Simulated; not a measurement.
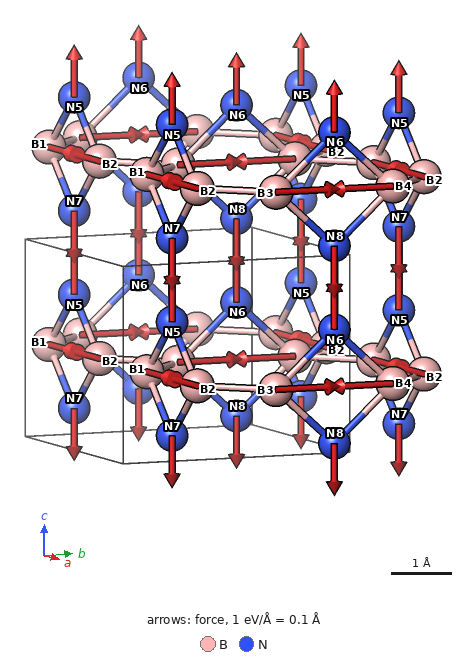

Starting geometry of solid BN (a generated structure, set up in P4/mmm) (coarse preliminary run) with the computed forces as red arrows. Style: ball-and-stick. Shown: the cell of the calculation, repeated 2 × 1 × 2 with one cell outlined, slightly off an axis.

Theory: DFT PBE, scalar-relativistic, plane waves, PAW. (plane-wave cutoff 420 eV; k-point mesh 4 × 4 × 6; occupations gaussian; smearing width 0.1 eV; no spin polarisation; cell and atoms relaxed; force threshold 0.04 eV/Å; at most 70 steps)

> Is this structure relaxed? If not, where do the atoms go?

It isn't relaxed: the largest force vector, on B atoms, is 11.82 eV/Å. The atoms end up moving mostly along the starting forces (cosine between the two patterns 1.00). The largest moves relative to the cell, 0.13 Å, are those of B1, B2, B3 and B4. B1 goes along +a. By element the largest moves are B 0.13 Å, N 0.08 Å. The drawn cell changes as follows: a = b 4.122 → 4.771 Å (+15.8 %), c 3.318 → 3.383 Å (+2.0 %); the volume changes by +36.6 %. Some distances before and after: B1–B2 1.997 → 2.573 Å, B1–B3 1.412 → 1.820 Å, N5–N7 1.411 → 1.276 Å, B1–N5 1.428 → 1.522 Å. Bond angles that change, for instance: B1–N7–B2 96.2° → 92.4°, N5–B1–N7 83.8° → 87.6°. The space group stays P4/mmm (No. 123). After 8 accepted moves (10 points after the start) the energy has fallen by 8.608 eV per cell of the calculation. The largest force component goes from 12 to 0.0076 eV/Å. The pressure goes from 82.91 to −0.08 GPa. The SCF was repeated twice at an unchanged geometry on a basis and grid sized afresh for the cell, which shifted the energy by 0.373 eV per cell of the calculation at most.

Limits of the set-up: the k-point mesh may be coarse for a cell with partly filled bands.

Run time: the PBE cell relaxation behind this (8 atoms in its input) took 80 s of wall time on one thread of Intel Xeon at 2.5 GHz (Skylake/Cascade Lake), with a peak memory of 0.36 GiB. Command: `dft run input.yaml --threads 1 --pin off --max-ram 2560MiB --backend cpu --events-out ev --progress --plain --runs-dir out`. The host was shared, so the time is rough. The program was a development build.
